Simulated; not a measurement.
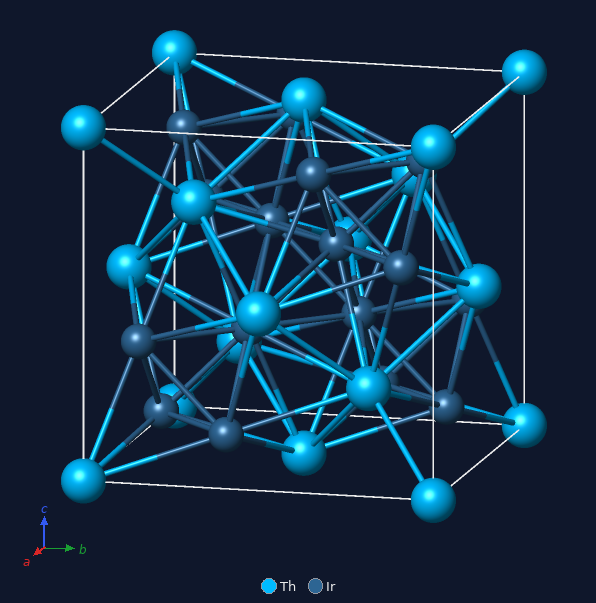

An orthographic ball-and-stick view of the structure, slightly off an axis. Atoms at the boundary of the conventional unit cell (the box) are drawn once for each face, edge or corner they touch.

The lattice constants are a = 7.81 Å, b = 7.81 Å, c = 7.81 Å, α = 90.00°, β = 90.00°, γ = 90.00°.

The composition is ThIr$_{2}$.

Q: What are the crystal system and the lattice centring?

A: Face-centred cubic.

Q: How many neighbours does Ir have, and of what kind?

A: Six Th and six Ir (about 3.2 Å to Th, 2.8 Å to Ir).

Q: Describe the bonded network.

A: The bonds build a three-dimensional framework.

The initial geometry was a structure type known for this compound. The cell was then strained or its atoms displaced on purpose. It was run through an electronic-structure code as a DFT input.

At this level of theory the cell isn't at rest (stretched, at -7 GPa), so its distances can differ from those at equilibrium, the more so the softer the solid.

The PBE single point behind this (6 atoms in its input) needed 4.7 s on 4 threads of Arm Neoverse V1, with a peak memory of 0.57 GiB. The command was `dft run input.yaml --threads 4 --pin off --max-ram 8192MiB --backend cpu --events-out ev --progress --plain --runs-dir out`. The host was shared, and the program was a development build.
